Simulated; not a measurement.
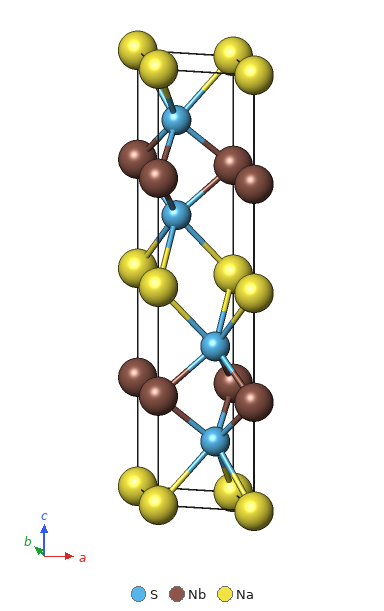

Structure drawing (ball-and-stick), viewed slightly off an axis. One conventional unit cell is framed, with atoms on its boundary repeated. Cell: a = 3.32 Å, b = 3.32 Å, c = 14.67 Å, α = 90.00°, β = 90.00°, γ = 120.00°.

This is a generated cell, made by putting these elements into a known structure type (the compound may or may not exist in this form), not relaxed. The program was used for an electronic-structure calculation on it.

Describe the crystal.

Answer. The solid is NaNbS₂. The space group is P6_3/mmc (No. 194); the lattice is primitive hexagonal. Cell content: 2 Na, 2 Nb, 4 S, that is 2 formula units. Each S has three Nb and three Na in a distorted trigonal prismatic arrangement (about 2.5 Å to Nb, 2.8 Å to Na). Nb is linked to six S in a trigonal prismatic arrangement at about 2.5 Å. Each Na has six S at about 2.8 Å. Some metal-metal contacts may not be counted. With all bonds counted the structure is a three-dimensional framework. Leaving out the bonds to Na, what remains is NbS2 layers parallel to (001).

Calculation details: DFT, PAW plane waves, r2SCAN; E_cut = 500 eV, k-points about 0.24 Å⁻¹ apart, Methfessel-Paxton smearing of 0.024 eV, no spin polarisation.

Metal or not?

Answer. A semiconductor at this level, with a gap of 0.96 eV on the k-mesh.

How charged are the atoms, by the Bader scheme?

Answer. Na +0.84 e; Nb +1.50 e; S -1.17 e.

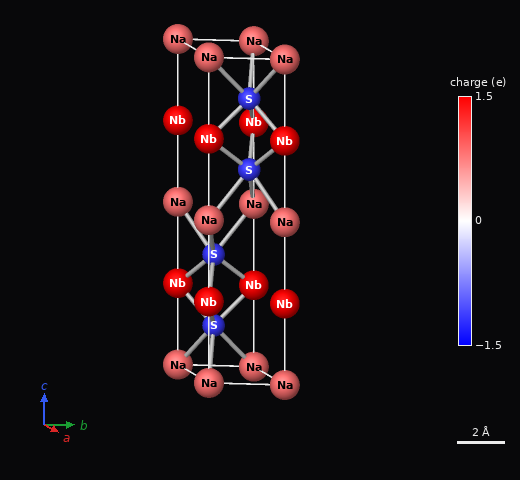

The atoms coloured by those charges. The run's cell of 8 atoms is drawn, so axes and origin can differ from the first picture.

Are forces and stress small enough to call this relaxed?

Answer. No. The largest force is 0.09 eV/Å, on S. The pressure is 2.5 GPa. The stress isn't hydrostatic: its largest component is 5.5 GPa in size.

Run time: the run behind this (8 atoms in its input) took 55 s of wall time on one thread (processor not recorded). The program was a development build.
